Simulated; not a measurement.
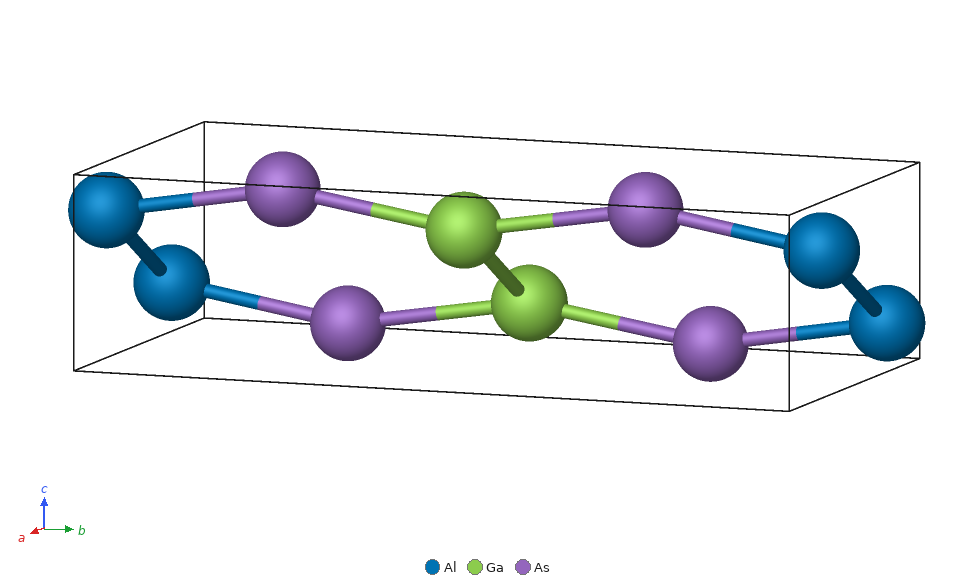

Ball-and-stick drawing of the structure, looking slightly off an axis. Thin lines show the conventional unit cell, with boundary atoms drawn in all their periodic places. Cell: a = 5.21 Å, b = 10.67 Å, c = 2.77 Å, α = 90.00°, β = 90.00°, γ = 90.00°.

Origin of the cell: a random cell made by a generator, so it need not be a real form of the compound. Earlier steps of the study may have refined or changed the cell and positions. The program was used for an electronic-structure calculation on it.

### Give a description of the structure.

The solid is AlGaAs2. Space group Pmma (No. 51), lattice primitive orthorhombic. In the cell are 2 Al, 2 Ga, 4 As, which makes 2 formula units. Neighbours within bonding distance: Al 8, Ga 8 and As 4.

Results below were computed with DFT PBE, scalar-relativistic, plane waves, PAW; the settings were an energy cutoff of 420 eV, k-mesh 8×4×14, Gaussian smearing of 0.1 eV, no spin polarisation.

### What is the band gap, if any?

No gap: in this calculation bands cross the Fermi level.

### How charged are the atoms, by the Bader scheme?

Al +0.56 e; Ga +0.20 e; As -0.38 e.

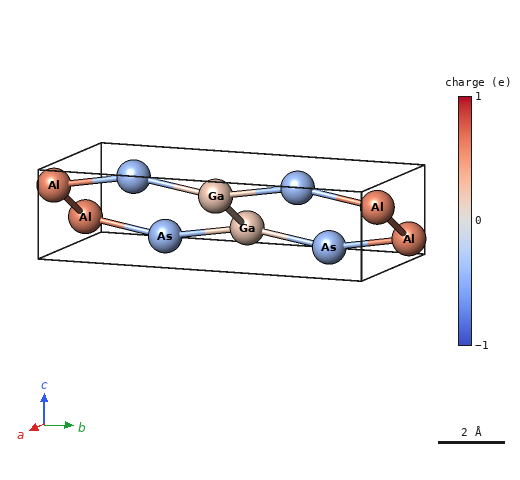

The atoms coloured by those charges. The run's cell of 8 atoms is drawn.

### Can this geometry be taken as optimised?

Yes. All forces vanish to within 0.01 eV/Å. The pressure is 0.0 GPa, close to zero.

The PBE single point behind this (8 atoms in its input) took 2.3 min (wall time) on one thread of Intel Xeon Platinum 8559C (Emerald Rapids), with a peak memory of 1.4 GiB. Launch command: `dft run input.yaml --threads 1 --pin off --max-ram 2560MiB --backend cpu --events-out ev --progress --plain --runs-dir out`. The host was shared, and the program was a development build.
